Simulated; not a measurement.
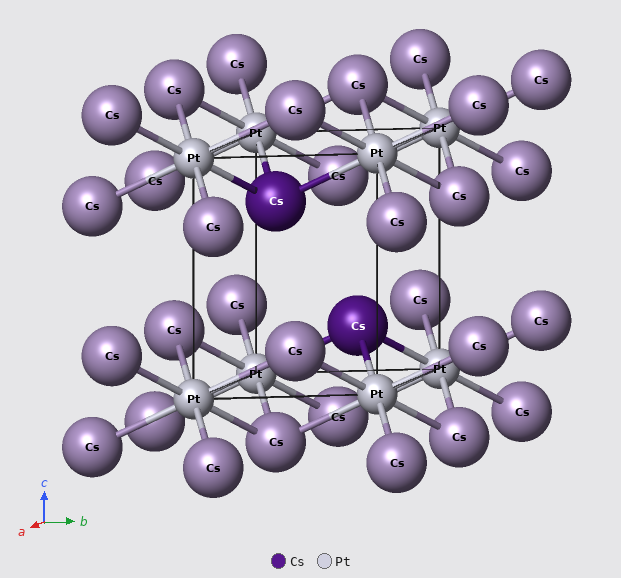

An orthographic ball-and-stick view of the structure, slightly off an axis. Thin lines show the conventional unit cell, with boundary atoms drawn in all their periodic places. Periodic images bonded to atoms of the box are shown as well, in fainter colours.

Cs$_{2}$Pt, space group P-3m1 (No. 164), a = 5.267 Å, b = 5.267 Å, c = 6.875 Å, α = 90.00°, β = 90.00°, γ = 120.00°. The model was built from a structure type filled with these elements by a generator (whether the compound takes this form wasn't checked). Earlier steps of the study may have refined or changed the cell and positions. It was run through an electronic-structure code as a DFT input.

This one geometry was computed with an electronic-structure code (DFT, plane waves, PAW) at three levels of theory: r2SCAN, PBE and PBE with spin-orbit coupling.

Q: How does the band gap change with the level of theory?

A: PBE with spin-orbit coupling: a gap of 0.57 eV, indirect; PBE: a gap of 0.92 eV, indirect; r2SCAN: a gap of 1.08 eV, indirect.

Q: Collect the results in a table.

A:
| level | cutoff (eV) | k-mesh of the run's cell | gap (eV) | pressure (GPa) |
| --- | --- | --- | --- | --- |
| r2SCAN | 500 | 6×6×4 | 1.08 | -0.3 |
| PBE | 420 | 6×6×4 | 0.92 | 0.0 |
| PBE with spin-orbit coupling | 420 | 6×6×4 | 0.57 | 0.0 |

Gaps are taken on the k-mesh or band path of each run.

Wall time of the runs with 3 atoms in the input: PBE single point, 75 s; r2SCAN single point, 90 s; PBE single point with spin-orbit coupling, 2.2 min. They ran on one thread of Intel Xeon Platinum 8259CL (Skylake/Cascade Lake). Each time covers all that its run computed. The hosts were shared, and the program was a development build.
